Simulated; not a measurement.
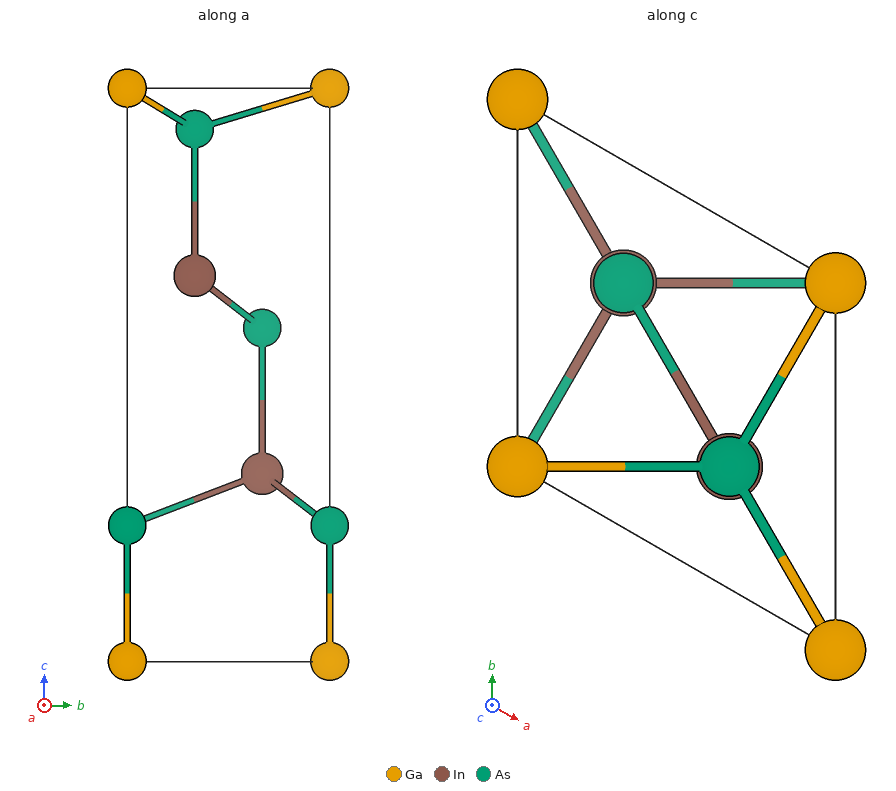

A ball-and-stick rendering, viewed along the a axis and along the c axis. The frame is the conventional unit cell; atoms at its boundary are shown with their periodic copies.

In2GaAs3, space group P3m1 (No. 156), a = 4.22 Å, b = 4.22 Å, c = 10.35 Å, α = 90.00°, β = 90.00°, γ = 120.00°.

Run with difference of finished runs, DFT, r2SCAN, plane waves, PAW and these settings: plane waves up to 500 eV.

### What is the electronic character?

A semiconductor at this level, with a gap of 0.05 eV.

It goes back to a structure type filled with these elements by a generator (whether the compound takes this form wasn't checked). Earlier steps of the study may have refined or changed the cell and positions. It went into a calculation with the program.
